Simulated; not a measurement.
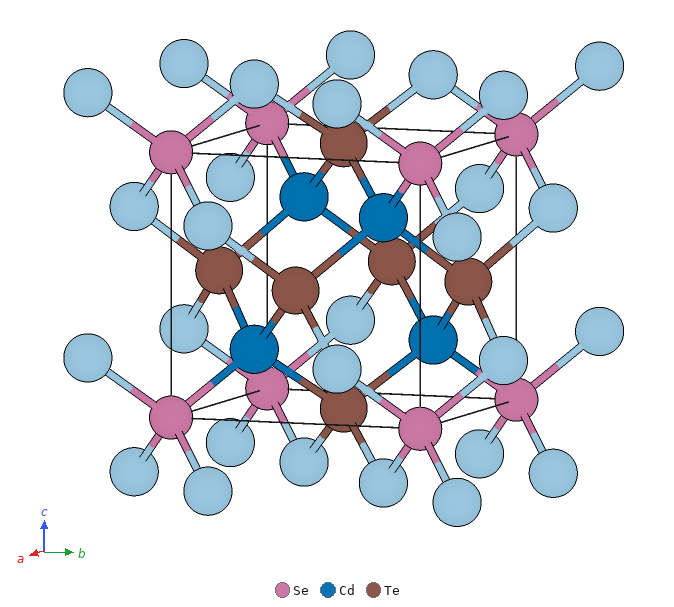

Crystal structure, ball-and-stick style, seen slightly off an axis. The outline marks the conventional unit cell. Neighbours across the faces are drawn wherever a bond reaches them, in fainter colours.

Cd₄Te₃Se, space group P-43m (No. 215), a = 6.454 Å, b = 6.454 Å, c = 6.454 Å, α = 90.00°, β = 90.00°, γ = 90.00°. Provenance: a structure type filled with these elements by a generator (whether the compound takes this form wasn't checked). Earlier steps of the study, as a rule a relaxation of our own, may have changed the cell and positions, so they can lie some per cent off the listed ones. A calculation with the program used it as input.

This one geometry was computed with an electronic-structure code (DFT, plane waves, PAW) at five levels of theory: PBE0, HSE06, PBE, r2SCAN and PBE with spin-orbit coupling. It was relaxed beforehand with r2SCAN.

### How does the band gap change with the level of theory?

PBE with spin-orbit coupling: a gap of 0.31 eV, direct; PBE: a gap of 0.54 eV, direct; r2SCAN: a gap of 1.02 eV, direct; HSE06: a gap of 1.41 eV, direct; PBE0: a gap of 2.05 eV, direct.

### Collect the results in a table.

| level | cutoff (eV) | k-mesh of the run's cell | gap (eV) | pressure (GPa) |
| --- | --- | --- | --- | --- |
| PBE0 | 420 | 2×2×2 | 2.05 | 0.1 |
| HSE06 | 420 | 2×2×2 | 1.41 | 0.3 |
| PBE | 420 | 4×4×4 | 0.54 | 1.1 |
| r2SCAN | 500 | 4×4×4 | 1.02 | 0.0 |
| PBE with spin-orbit coupling | 420 | 4×4×4 | 0.31 | 1.1 |

Gaps are taken on the k-mesh, the band path or extra points of each run.

Time and hardware: 5 timed runs behind this (inputs of 8 atoms) took 17 to 69 s of wall time each (median 29 s), on 2 threads of AMD EPYC 7R13 (Zen 3), plus one NVIDIA H100 GPU for 3 of the runs. For example: r2SCAN single point, 17 s on 2 threads; HSE06 single point, 69 s on one NVIDIA H100 GPU, with 2 threads. The times give a sense of scale, and aren't a controlled comparison. The hosts were shared, so the times are rough. The program was a development build.
